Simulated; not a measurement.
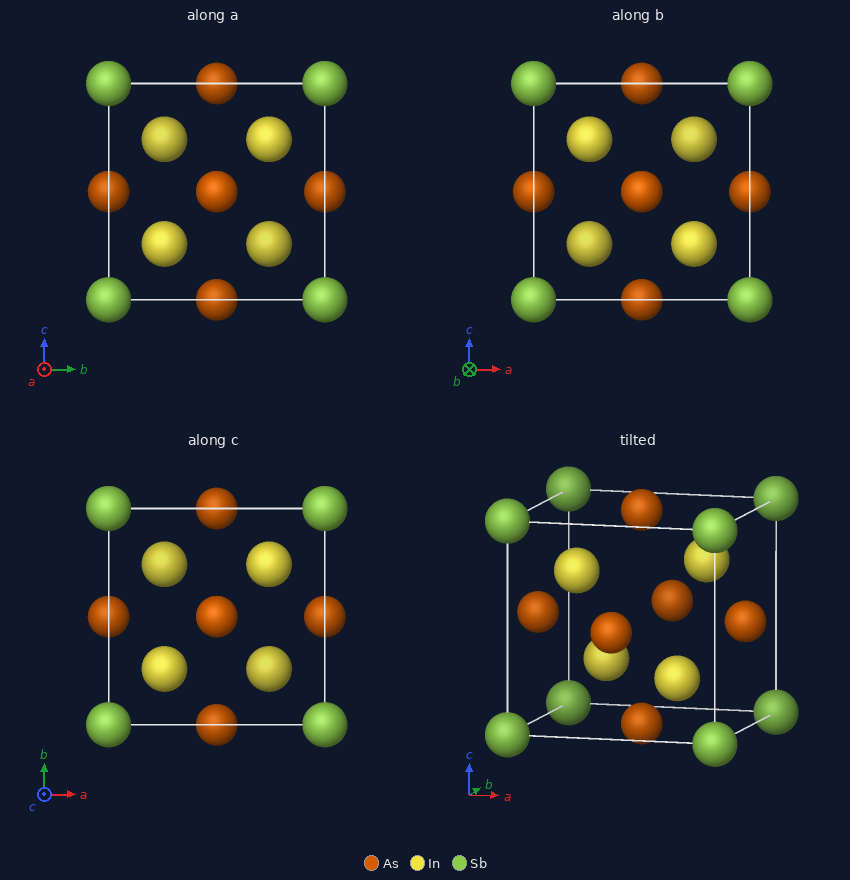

Drawn in the spheres-only manner and seen along the a axis, along the b axis, along the c axis and slightly off an axis. The conventional unit cell is drawn as a box.

Lattice parameters: a = 6.2254 Å, b = 6.2254 Å, c = 6.2254 Å, α = 90.000°, β = 90.000°, γ = 90.000°.

Reconstruct the structure as a CIF in P1 with every atom of the cell, with free fractional coordinates to two decimals.

```cif
data_structure
_symmetry_space_group_name_H-M 'P 1'
_symmetry_Int_Tables_number 1
_cell_length_a 6.2254
_cell_length_b 6.2254
_cell_length_c 6.2254
_cell_angle_alpha 90.000
_cell_angle_beta 90.000
_cell_angle_gamma 90.000
_cell_volume 241.27
loop_
_atom_site_label
_atom_site_type_symbol
_atom_site_fract_x
_atom_site_fract_y
_atom_site_fract_z
_atom_site_occupancy
As1 As 0.00 0.50 0.50 1
In1 In 0.74 0.26 0.26 1
As2 As 0.50 0.00 0.50 1
In2 In 0.26 0.74 0.26 1
As3 As 0.50 0.50 0.00 1
In3 In 0.26 0.26 0.74 1
Sb1 Sb 0.00 0.00 0.00 1
In4 In 0.74 0.74 0.74 1
```

The starting point was a structure type filled with these elements by a generator (whether the compound takes this form wasn't checked). Atoms and cell were optimised with the program, DFT, r2SCAN, plane waves, PAW.

Cost: the r2SCAN relaxation behind this (8 atoms in its input) took 37 s (wall time) on 4 threads of Arm Neoverse V1, with a peak memory of 1.1 GiB. The command was `dft run input.yaml --threads 4 --pin off --max-ram 6451MiB --backend cpu --events-out ev --progress --plain --runs-dir out`. The host was shared, so the time is rough. The program was a development build.
